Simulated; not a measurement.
Geometry relaxation of LiPd

LiPd (P-6m2, 2 atoms in the cell), computed with DFT, PBE, all-electron LAPW, scalar-relativistic, no spin polarisation.

It belongs to a series of runs on one base structure; here: cell and atoms relaxed, LAPW. Figures and captions count atoms from 1; the log counts them from 0 in places.

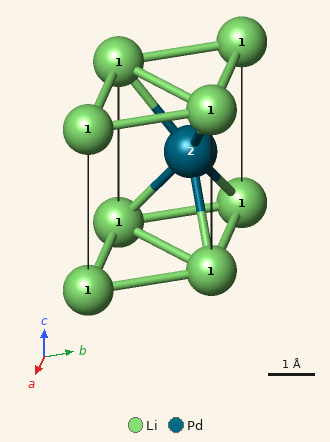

Fig. 1: The starting structure (ball-and-stick view of the cell of the calculation, seen at an oblique angle; atoms are numbered from 1 in the order of the input). An atom can appear more than once, as a periodic image.

Input file:
```yaml
crystal:
  lattice:
    - [2.7954487614, 0.0, 0.0]
    - [-1.3977243807, 2.4209296423, 0.0]
    - [0.0, 0.0, 4.169711917]
  atoms:
    - { symbol: Li, position: [0.0, 0.0, 0.0] }
    - { symbol: Pd, position: [0.3333333333, 0.6666666667, 0.5] }
kpoints:
  mp_grid: { grid: [17, 17, 10] }
scf:
  occupations: { method: fermi_dirac, width: 0.05 }
hamiltonian:
  xc: pbe
  pseudopotentials: { kind: all_electron, lapw: { basis_error: 0.0005 } }
output:
  forces: true
  stress: true
  eigenvalues: true
relax:
  f_tol: 0.005
  max_steps: 12
  cell: {}
```

Command:
```bash
dft run input.yaml --threads 1 --pin off --max-ram 2048MiB --backend cpu --events-out ev --progress --plain --runs-dir out
```

Log:
```
The last accepted step is kept in [file] (removed where the run ends without a failure and the disk answers)
LAPW: plane waves up to 8.809 Å⁻¹, error target 5.0e-4 eV per atom; small_component_spin mean_spin; Li in spheres of 1.202 Å, 3 of its electrons in bands, Dirac shells []; Pd in spheres of 1.356 Å, 28 of its electrons in bands, Dirac shells [] (how accurate: hamiltonian.pseudopotentials.lapw.basis_error, Limitations)
Engine: dft, aarch64-unknown-linux-gnu
Pseudopotentials: kind: all_electron
Pseudopotential: Li, LAPW, valence charge 3, lapw/all_electron/scalar/gaussian/Li, Koelling and Harmon's equation, gaussian nucleus
Pseudopotential: Pd, LAPW, valence charge 28, lapw/all_electron/scalar/gaussian/Pd, Koelling and Harmon's equation, gaussian nucleus
Functional definition: PBE
  parameter kappa = 0.804
  parameter beta = 0.06672455060314922
  exchange = pbe_x(kappa = kappa, mu = beta*pi^2/3)
  correlation = pbe_c(beta = beta)
Crystal: 2 atoms, lattice volume = 28.219 Å³
Basis set: ecut = 295.623076293639 eV, 311 PW (Γ), exchange–correlation at level 2
Bands: 20, of which v1, the nominal top of the filled ones, is band 16 counted from 1 (15 counted from 0)
Symmetry: 12 space group operations
Space group: P-6m2 (ITA 187), of the structure as read, at distance tolerance 3.0e-5 Å
k-points: 198 of 2890 (time reversal used)
Non-local potential: Li, projectors of the file, none
Non-local potential: Pd, projectors of the file, none
Initial density: superposition of atomic densities (chi_scale 0.1, normalization cell, long waves kept (reshape's long-wave potential 0.00 eV rms))
Initial wavefunctions: plane waves of lowest kinetic energy (no species holds an atomic orbital)
Functional: x = pbe(κ = 0.804, μ = 0.2195149727645171), c = pbe(β = 0.06672455060314922)
iter 1 solved again at ethr=1.67e-2 eV; its pass at ethr=1.00e-1 eV (dr2=5.16e0 eV) is discarded
SCF iter   1: F=—  HF=-137514.796278 eV  |F-HF|=—  |Δ(HF+E_count)|=         —  Δρ=9.14e-2  dr2=5.17e0  ethr=1.67e-2  ⟨swp⟩=2.0  Hψ=25118  notcnv=0
preconditioner: auto → none  [metal: Δε(μ)=0.034 eV  Ē_g=8.781 eV  σ=0.050 eV  W_gap=0.17  n_scr=8 (ndim 8)  ℏωp=23.2 eV  f_vac=0.000  D(μ)=0.57/eV (n_scr^D=2)  sad-step TF]
SCF iter   2: F=—  HF=-137514.599208 eV  |F-HF|=—  |Δ(HF+E_count)|=   1.97e-1  Δρ=4.11e-2  dr2=8.63e-1  ethr=1.67e-2  ⟨swp⟩=3.0  Hψ=11103  notcnv=0
iter 3 solved again at ethr=2.24e-4 eV; its pass at ethr=2.78e-3 eV (dr2=6.96e-2 eV) is discarded
SCF iter   3: F=—  HF=-137512.301897 eV  |F-HF|=—  |Δ(HF+E_count)|=    2.30e0  Δρ=8.54e-3  dr2=6.96e-2  ethr=2.24e-4  ⟨swp⟩=2.0  Hψ=20065  notcnv=0
SCF iter   4: F=—  HF=-137512.249716 eV  |F-HF|=—  |Δ(HF+E_count)|=         —  Δρ=4.69e-3  dr2=6.73e-3  ethr=2.24e-4  ⟨swp⟩=2.1  Hψ=11711  notcnv=0
the basis was enlarged: its passes take 450.7 KiB over the memory plan, 1 of 1 planned eigensolver slots
SCF iter   5: F=—  HF=-137512.248853 eV  |F-HF|=—  |Δ(HF+E_count)|=   8.63e-4  Δρ=5.78e-4  dr2=1.88e-4  ethr=2.17e-5  ⟨swp⟩=2.1  Hψ=11198  notcnv=0
SCF iter   6: F=—  HF=-137512.248719 eV  |F-HF|=—  |Δ(HF+E_count)|=   1.34e-4  Δρ=1.38e-4  dr2=8.40e-6  ethr=6.08e-7  ⟨swp⟩=2.5  Hψ=10937  notcnv=0
SCF iter   7: F=—  HF=-137512.248718 eV  |F-HF|=—  |Δ(HF+E_count)|=   1.04e-6  Δρ=7.26e-5  dr2=3.80e-6  ethr=2.71e-8  ⟨swp⟩=2.0  Hψ=10832  notcnv=0
SCF iter   8: F=—  HF=-137512.248716 eV  |F-HF|=—  |Δ(HF+E_count)|=   1.42e-6  Δρ=1.56e-5  dr2=2.11e-7  ethr=1.23e-8  ⟨swp⟩=2.0  Hψ=10832  notcnv=0
SCF iter   9: F=-137512.248716 eV  HF=-137512.248716 eV  |F-HF|=7.63e-9  |Δ(HF+E_count)|=   6.29e-8  Δρ=2.60e-6  dr2=5.78e-9  ethr=6.80e-10  ⟨swp⟩=2.0  Hψ=10832  notcnv=0
SCF 1 converged in 9 iterations: F = -137512.248716 eV  dr2 = 5.78e-9
relax step   1: F+E_penalty+E_count = -137512.24871627 eV  Δ(F+E_penalty+E_count) = +0.000e0 eV  max|allowed force component| = 1.619e-17 eV/Å  Δτ_max = 0.0000 Å  P = -0.027 GPa  Ω = 28.219 Å³  (9 SCF iters, accepted)
Initial density: handed on by an earlier stage of this run
Initial wavefunctions: those handed on with the density
iter 1 solved again at ethr=1.89e-11 eV; its pass at ethr=1.00e-1 eV (dr2=5.85e-9 eV) is discarded
SCF iter   1: F=—  HF=-137512.248716 eV  |F-HF|=—  |Δ(HF+E_count)|=         —  Δρ=2.61e-6  dr2=5.81e-9  ethr=1.89e-11  ⟨swp⟩=5.0  Hψ=19925  notcnv=0
preconditioner: auto → LDOS  [metal: Δε(μ)=0.014 eV  Ē_g=10.095 eV  σ=0.050 eV  W_gap=0.07  n_scr=8 (ndim 8)  ℏωp=23.2 eV  f_vac=0.021  D(μ)=0.57/eV (n_scr^D=2)  β→1.0]
SCF iter   2: F=-137512.248716 eV  HF=-137512.248716 eV  |F-HF|=4.95e-9  |Δ(HF+E_count)|=   3.91e-8  Δρ=1.28e-6  dr2=9.68e-10  ethr=1.87e-11  ⟨swp⟩=2.4  Hψ=10908  notcnv=0
SCF 2 converged in 2 iterations: F = -137512.248716 eV  dr2 = 9.68e-10
relax step   2: F+E_penalty+E_count = -137512.24871627 eV  Δ(F+E_penalty+E_count) = -2.008e-9 eV  max|allowed force component| = 1.503e-17 eV/Å  Δτ_max = 0.0000 Å  P = -0.027 GPa  Ω = 28.219 Å³  stress off target by 4.95e-2 GPa  SCF on the basis re-selected at this cell (its energy is not comparable with the rows above)  (2 SCF iters)
```

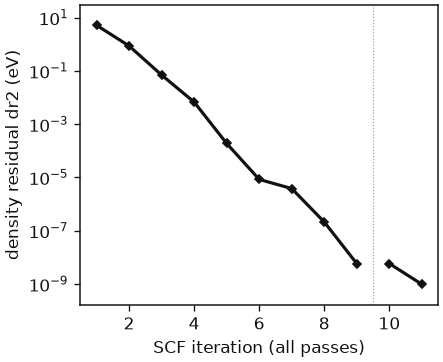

Fig. 2: Convergence of the self-consistent field: density residual dr2 against the SCF iteration. The dotted lines part the SCF passes of the relaxation: geometry steps, rejected trials and re-solves on a re-selected basis. The passes take 9 and 2 iterations.

```
basis re-selected at this cell: Δ(F+E_penalty+E_count) = -2.008e-9 eV, ΔP = +0.000 GPa vs the last step (what re-selecting the basis moved, after the strain that the cell walked since its last selection, with what the two solves' SCF thresholds leave and, on support functions, any second-order correction that the steps lacked; it is no measure of the basis error at this ecutwfc). This SCF's stress stands 4.95e-2 GPa from its target on what of the cell is left free (relax.cell.stress_tol is 5.00e-2 GPa) and its largest allowed force component is 1.50e-17 eV/Å (relax.f_tol is 5.00e-3 eV/Å): within both
SCF converged after 2 iterations
Free energy (F): -137512.248716 eV
Harris-Foulkes:  -137512.248716 eV  (|F-HF|=4.95e-9)
Internal energy: -137512.244064 eV  (E = F + TS)
E sigma→0 (E₀):  -137512.246390 eV
Entropy (-TS):   -0.004652 eV (-2.326 meV/atom)
Fermi energy:    12.265309 eV
--- Per-component energies (eV) ---
  E_band       = -3448.315042
  E_kinetic    = 143500.239616
  E_xc         = -3974.512323
  E_electrostatic = -277037.971357  (all electrons and nuclei)
  E_smearing   = -0.004652  (= −TS)
  E_closure    = 0.000000  (closes the sum)
  E_atoms      = -137505.746714  (free atoms, spherical and without spin; not in F)
  Σ components = -137512.248716   (vs F -137512.248716, Δ=0.00e0)
  Basis errors (estimates in eV, not in F): energy 8.1e-5 per atom: plane waves 6.0e-5 (3.2e-5 summed), levels above the bands 6.9e-100, relativity 1.8e-8, radial functions 2.1e-5, core shells 8.7e-8; eigenvalues (radial functions only) 4.0e-7; not estimated: angular momenta, meshes, grids; target (lapw.basis_error) 5.0e-4; muffin-tin radii Li 1.202 Å, Pd 1.356 Å
--- Forces (eV/Å), atoms counted from 1 ---
  atom   1  Li     0.00000000    -0.00000000     0.00000000
  atom   2  Pd     0.00000000     0.00000000     0.00000000
  max |Σ_I F_I| component: 6.94e-18 eV/Å
--- Stress (GPa, compression-positive) ---
       -0.049451       0.000000       0.000000
        0.000000      -0.049451       0.000000
        0.000000       0.000000       0.018684
  P = ⅓ Tr σ = -0.0267 GPa (-0.267 kbar)
--- Band table (eV; the first three rows and the last of 198) ---
  k-point 0: bands = ["-312.0391", "-312.0180", "-312.0180", "-312.0132", "-312.0132", "-71.7595", "-37.4758", "-37.3604", "-37.3604", "-33.3702", "6.4750", "8.4910", "9.7799", "9.7799", "11.1960", "11.1960", "13.5497", "19.7745", "28.4031", "28.4031"]
  k-point 1: bands = ["-312.0391", "-312.0180", "-312.0180", "-312.0132", "-312.0132", "-71.7595", "-37.4762", "-37.3604", "-37.3604", "-33.3698", "6.5160", "8.5303", "9.7812", "9.7812", "11.1912", "11.1912", "13.2370", "20.2056", "28.4150", "28.4150"]
  k-point 2: bands = ["-312.0391", "-312.0180", "-312.0180", "-312.0132", "-312.0132", "-71.7595", "-37.4772", "-37.3604", "-37.3604", "-33.3687", "6.6242", "8.6603", "9.7847", "9.7847", "11.1786", "11.1786", "12.4928", "21.3028", "28.4296", "28.4296"]
  k-point 197: bands = ["-312.0391", "-312.0180", "-312.0180", "-312.0132", "-312.0132", "-71.7265", "-37.5628", "-37.5300", "-37.4379", "-33.3315", "9.0143", "9.3153", "9.4889", "9.8635", "10.6639", "15.1563", "17.8318", "17.8790", "19.1091", "20.1977"]
--- Relaxed structure (1 steps of the walk, 1 accepted, 1 SCFs on fresh bases) ---
  F+E_penalty+E_count = -137512.24871627 eV   max|allowed force component| = 1.503e-17 eV/Å   (the final SCF, on the basis selected at the relaxed cell)
  cell:  # Å, volume = 28.2189 Å³
    - [2.7954487613710493, 0.0, 0.0]
    - [-1.3977243806855246, 2.420929642325072, 0.0]
    - [0.0, 0.0, 4.169711917]
  atoms:
    - { symbol: Li, position: [0.0, -2.775557561562891e-17, 0.0] }
    - { symbol: Pd, position: [0.33333333333333326, 0.6666666666666665, 0.49999999999999994] }
```

Trajectory as extended XYZ (Å, eV, eV/Å), 2 frames, from step=1 to step=2:
```
2
Lattice="2.7954 0.0000 0.0000 -1.3977 2.4209 0.0000 0.0000 0.0000 4.1697" Properties=species:S:1:pos:R:3:forces:R:3 step=1 energy=-137512.24872 pressure_GPa=-0.03
Li    0.0000    0.0000    0.0000    0.0000   0.0000   0.0000
Pd    0.0000    1.6140    2.0849    0.0000   0.0000   0.0000
2
Lattice="2.7954 0.0000 0.0000 -1.3977 2.4209 0.0000 0.0000 0.0000 4.1697" Properties=species:S:1:pos:R:3:forces:R:3 step=2 energy=-137512.24872 pressure_GPa=-0.03
Li    0.0000    0.0000    0.0000    0.0000   0.0000   0.0000
Pd    0.0000    1.6140    2.0849    0.0000   0.0000   0.0000
```

Summary:

- outcome: converged
- space group (tolerance 0.01 Å): P-6m2 (187)
- electrons in bands (core shells apart): 31
- free energy: −137512.2487 eV
- Fermi energy: 12.265 eV
- pressure: −0.03 GPa
- final volume: 28.22 Å³
- largest force (length of the vector) at the end: under 0.001 eV/Å
- final cell: a = 2.795 Å, b = 2.795 Å, c = 4.170 Å, α = 90.00°, β = 90.00°, γ = 120.00°
- hardware: 1 thread of Arm Neoverse V1, 112 GiB of memory available, shared host
- wall time: 1.7 min
- peak memory: 0.57 GiB
